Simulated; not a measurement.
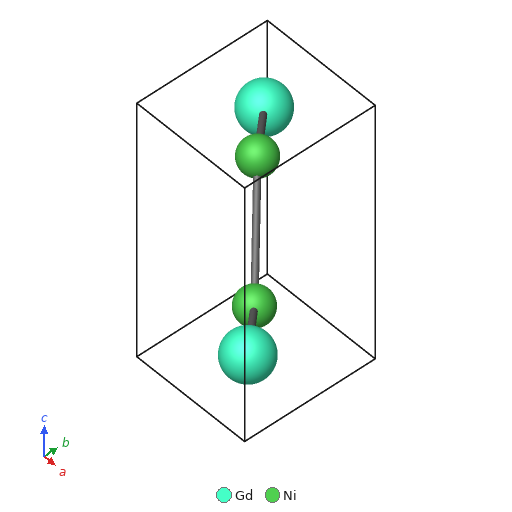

System: GdNi, space group Cmcm (No. 63) (cell built by us, not taken from a database). The picture shows the cell.

Structure:
```yaml
crystal:
  lattice:
    - [1.88987, -5.18712, 0.00000]
    - [1.88987, 5.18712, 0.00000]
    - [0.00000, 0.00000, 4.15518]
  atoms:
    - { symbol: Gd, position: [0.86052, 0.13948, 0.25000] }
    - { symbol: Gd, position: [0.13948, 0.86052, 0.75000] }
    - { symbol: Ni, position: [0.56865, 0.43135, 0.25000] }
    - { symbol: Ni, position: [0.43135, 0.56865, 0.75000] }
```

Input of one of the runs behind the figure:
```
crystal:
  lattice:
    - [1.8898668447, -5.1871230853, 0.0]
    - [1.8898668447, 5.1871230853, 0.0]
    - [0.0, 0.0, 4.1551789806]
  atoms:
    - { symbol: Gd, position: [0.8605235446, 0.1394764554, 0.25] }
    - { symbol: Gd, position: [0.1394764554, 0.8605235446, 0.75] }
    - { symbol: Ni, position: [0.5686546292, 0.4313453708, 0.25] }
    - { symbol: Ni, position: [0.4313453708, 0.5686546292, 0.75] }
basis:
  ecutwfc: 500
  ecutrho_ratio: 4
kpoints:
  mp_grid: { grid: [10, 10, 8] }
hamiltonian:
  xc: r2scan
scf:
  occupations: { method: gaussian, width: 0.05 }
output:
  forces: true
  stress: true
  eigenvalues: true
```

Command:
```bash
dft run input.yaml --threads 4 --pin off --max-ram 7168MiB --backend cpu --events-out ev --progress --plain --runs-dir out
```

Method: plane-wave density functional theory, PAW datasets, Gaussian smearing 0.05 eV: magnetic starts at the geometry given; energies counted from the first row's state on a like mesh; signs (u up, d down) over the magnetic atoms in order. Level: r2SCAN, collinear spin.

| setting | value |
| --- | --- |
| PAW set | soft_2 |
| wave cutoff | 500 eV |
| k mesh of first row | 10×10×8 |

Key: 1 = as typed (signs uudd); 2 = no spin polarisation; 3 = antiferromagnetic in the cell (signs udud).

What does the calculation give for the energy relative to the first start of each magnetic start?

Among these starts the lowest is no. 1; the next, no. 3, is 16 meV/atom higher. In rising order: no. 1 (0), no. 3 (16), no. 2 (4091), in meV/atom. The largest moment, in μB, is 7.163 for no. 1, 0.000 for no. 2 and 7.078 for no. 3. The pressure, in GPa, is −0.02 for no. 1, 0.36 for no. 2 and −0.22 for no. 3.

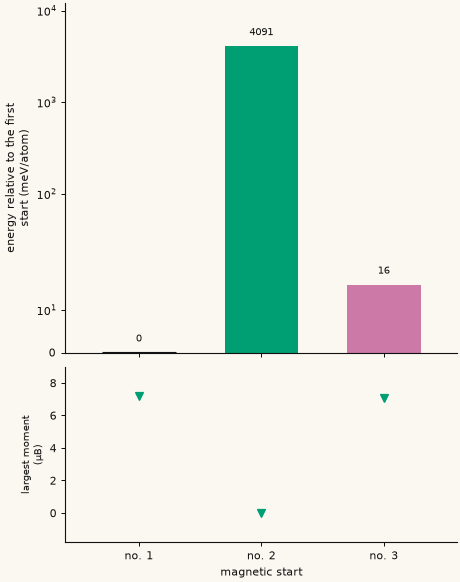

The energy axis is linear near zero and logarithmic beyond.

Wall-clock times with 4 atoms in the input, where recorded: r2SCAN single point (2 runs), 3 to 4.2 min each; r2SCAN fixed-volume relaxation, 4.6 min. They ran on 4 threads of Arm Neoverse V2. This isn't a like-for-like benchmark. The hosts were shared with other jobs. The program was a development build.
